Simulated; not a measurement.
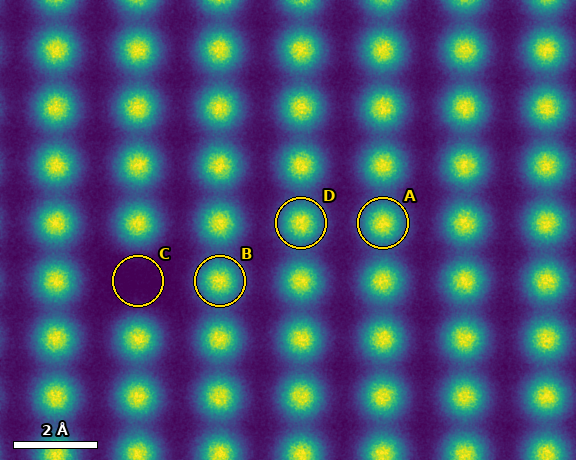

Z-contrast image of Co (Im-3m, No. 229) along [110]. Simulated incoherent Z contrast: every atom adds Z^1.7 spread by a probe of 0.81 Å full width; channelling and multiple scattering are left out. The probe carries 15 % of its weight in a tail 2.5 times as wide. Shot noise was added.

The sample is 1 repeat (4.0 Å) thick. One point defect was put into the perfect crystal, without relaxing the atoms around it. Brightness is counted from the darkest point of the image. Host structure: the geometry given to an electronic-structure calculation, possibly off equilibrium; the starting structure was generated, so it need not be a known form of this composition.

Q: Which ringed column holds the defect, and does it scatter more or less than its equals?

C; it scatters less. The column holds 1 atom (Co) through the sample, and one Co atom is missing, so its peak vanishes.

The PBE single point with spin-orbit coupling behind this took 74 s of wall time on 4 threads (processor not recorded). The program was a development build.
